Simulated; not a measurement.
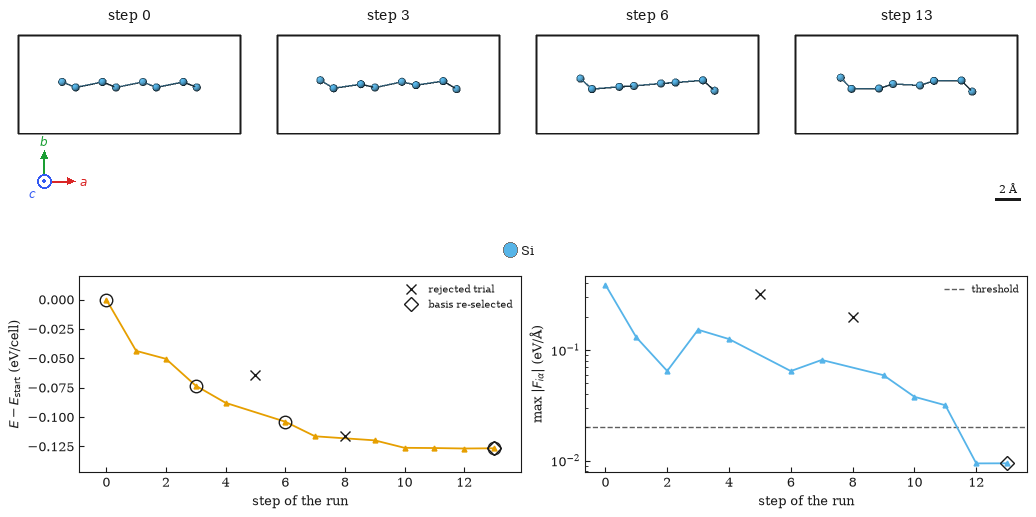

Frames of a relaxation of a wire of composition Si, marked on the history of the run. The picture is a ball-and-stick view of the 2 repeat of the cell, with the vacuum cut short, seen along the c axis.

Case: zigzag ribbon, 4 formula units a period.

Level of theory: DFT PBE, scalar-relativistic, plane waves, PAW.

The input:
```yaml
crystal:
  lattice:
    - [20.2, 0.0, 0.0]
    - [0.0, 9.8, 0.0]
    - [0.0, 0.0, 3.8688112877]
  atoms:
    - { symbol: Si, position: [0.27884562, 0.4769415544, 0.0] }
    - { symbol: Si, position: [0.444711405, 0.4769415544, 0.5] }
    - { symbol: Si, position: [0.61057719, 0.4769415544, 0.0] }
    - { symbol: Si, position: [0.776442975, 0.4769415544, 0.5] }
    - { symbol: Si, position: [0.223557025, 0.5230584456, 0.5] }
    - { symbol: Si, position: [0.38942281, 0.5230584456, 0.0] }
    - { symbol: Si, position: [0.555288595, 0.5230584456, 0.5] }
    - { symbol: Si, position: [0.72115438, 0.5230584456, 0.0] }
basis:
  ecutwfc: 420
kpoints:
  mp_grid: { grid: [1, 1, 23] }
hamiltonian:
  xc: pbe
scf:
  occupations: { method: gaussian, width: 0.05 }
output:
  forces: true
  stress: true
  eigenvalues: true
  populations: true
  write_density: true
  write_potential: true
  elf: true
  volumetric_format: npy
relax:
  adjacent_minimum: "off"
  f_tol: 0.02
  max_steps: 45
  cell: { fix: [a, b, alpha, beta, gamma], stress_tol: 0.03 }
```

Run as
```bash
dft run input.yaml --threads 4 --pin off --max-ram 11264MiB --backend cpu --events-out ev --progress --plain --runs-dir out
```

What happens along the run?

The largest moves relative to the centre of the atoms, 0.55 Å, are those of Si3 and Si6. Along the periodic axis the drawn cell goes c 7.738 → 7.667 Å (−0.9 %). Some distances before and after: Si1–Si5 2.279 → 2.310 Å, Si2–Si7 2.279 → 2.256 Å, Si2–Si6 2.279 → 2.272 Å. Bond angles that change, for instance: Si7–Si3–Si8 116.2° → 120.8°, Si8–Si4–Si8 116.2° → 112.1°, Si2–Si7–Si3 116.2° → 120.0°. Over 10 accepted moves (13 points after the start) the energy falls by 0.127 eV per cell of the calculation. Largest force component: 0.39 eV/Å at the start, 0.0095 eV/Å at the end. The line search rejected the trial steps at points 5, 8 of the run, counted from 0. The SCF was repeated once at an unchanged geometry on a basis and grid sized afresh for the cell, which shifted the energy by 0.2 meV per cell of the calculation at most. Cost: 3.7 min on 4 threads of Intel(R) Xeon(R) Processor @ 2.50GHz (Skylake/Cascade Lake), on a shared host, peak memory 1.2 GiB. Energy changes below include the shifts from bases selected anew. From step 0 to 3: Si atoms move most (0.19 Å), energy −73.3 meV per cell of the calculation. From step 3 to 6: Si atoms move most (0.22 Å), energy −30.6 meV per cell of the calculation. From step 6 to 13: Si atoms move most (0.16 Å), energy −22.6 meV per cell of the calculation.

```csv
step,"E − E(0), meV/atom","largest force component, eV/Å",note
0,0.00,0.3896,
1,-5.46,0.1302,
2,-6.30,0.0646,
3,-9.16,0.1524,
4,-10.98,0.1256,
5,-7.97,0.3232,rejected
6,-12.99,0.0645,
7,-14.54,0.0813,
8,-14.53,0.1984,rejected
9,-14.97,0.0592,
10,-15.77,0.0377,
11,-15.79,0.0317,
12,-15.84,0.0094,
13,-15.82,0.0095,"same geometry, new basis"
```
